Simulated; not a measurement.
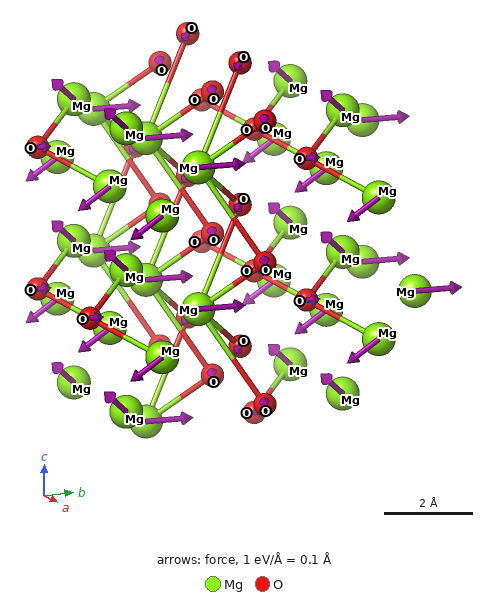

Starting geometry of solid MgO (a generated structure, set up in P2) (coarse preliminary run) with the computed forces as purple arrows. Style: ball-and-stick. Shown: the atoms within 5.0 Å of the atom that moves most (axes of the cell of the calculation), slightly off an axis.

Method: DFT PBE, scalar-relativistic, plane waves, PAW.

The input:
```yaml
crystal:
  lattice:
    - [3.3003736, 0.0, 0.0]
    - [0.0, 5.28116751, 0.0]
    - [0.0, 0.0, 3.3003736]
  atoms:
    - { symbol: Mg, position: [0.0, 0.75, 0.0] }
    - { symbol: Mg, position: [0.65668231, 0.5, 0.23681633] }
    - { symbol: Mg, position: [0.34331769, 0.5, 0.76318367] }
    - { symbol: O, position: [0.0, 0.25, 0.0] }
    - { symbol: O, position: [0.76318367, 0.0, 0.65668231] }
    - { symbol: O, position: [0.23681633, 0.0, 0.34331769] }
basis:
  ecutwfc: 420
kpoints:
  mp_grid: { grid: [6, 4, 6] }
hamiltonian:
  xc: pbe
scf:
  occupations: { method: gaussian, width: 0.1 }
  lower_state_search: "off"
output:
  forces: true
  stress: true
  eigenvalues: true
relax:
  adjacent_minimum: "off"
  f_tol: 0.04
  max_steps: 70
  cell: { stress_tol: 0.4 }
```

Command:
```bash
dft run input.yaml --threads 1 --pin off --max-ram 2560MiB --backend cpu --events-out ev --progress --plain --runs-dir out
```

Question: Is this structure relaxed? If not, where do the atoms go?

Answer: It isn't relaxed: the largest force vector, on Mg1, is 11.66 eV/Å. The final displacements have little in common with the starting forces (cosine between the two patterns 0.29). The energy falls by 4026 meV per atom in 22 accepted moves (24 points after the start). The largest force component goes from 12 to 0.007 eV/Å. The pressure goes from 75.30 to 0.09 GPa. At 2 points the geometry stayed and the basis and grid were re-selected for the new cell (energy shift of 81.8 meV per atom at most each time). The largest moves relative to the cell, 1.53 Å, are those of O5 and O6. O6 goes along [0 −3 −1]. By element the largest moves are O 1.53 Å, Mg 1.43 Å. Cell: a 3.300 → 3.898 Å (+18.1 %), b 5.281 → 5.688 Å (+7.7 %), c 3.300 → 3.899 Å (+18.1 %). Volume +50.3 %. Among the contacts that change: Mg1–Mg2 2.655 → 3.861 Å, Mg2–O5 3.281 → 2.087 Å, Mg2–Mg3 1.874 → 2.758 Å, Mg2–O5 (another image) 3.003 → 2.132 Å. New bonds form: Mg1–O4 (2.64 → 1.85 Å), Mg2–O5 (3.00 → 2.13 Å), Mg2–O5 (3.28 → 2.09 Å), Mg2–O6 (3.00 → 2.13 Å). Bond angles that change, for instance: Mg2–O4–Mg3 92.4° → 82.2°, O5–Mg1–O6 92.4° → 85.4°. The space group (tolerance 0.01 Å) goes from P2 (No. 3) to Cmm2 (No. 35).

Run time: the PBE cell relaxation behind this (6 atoms in its input) took 5.7 min on one thread of Arm Neoverse V1, with a peak memory of 0.42 GiB. The host was shared with other jobs. The program was a development build.
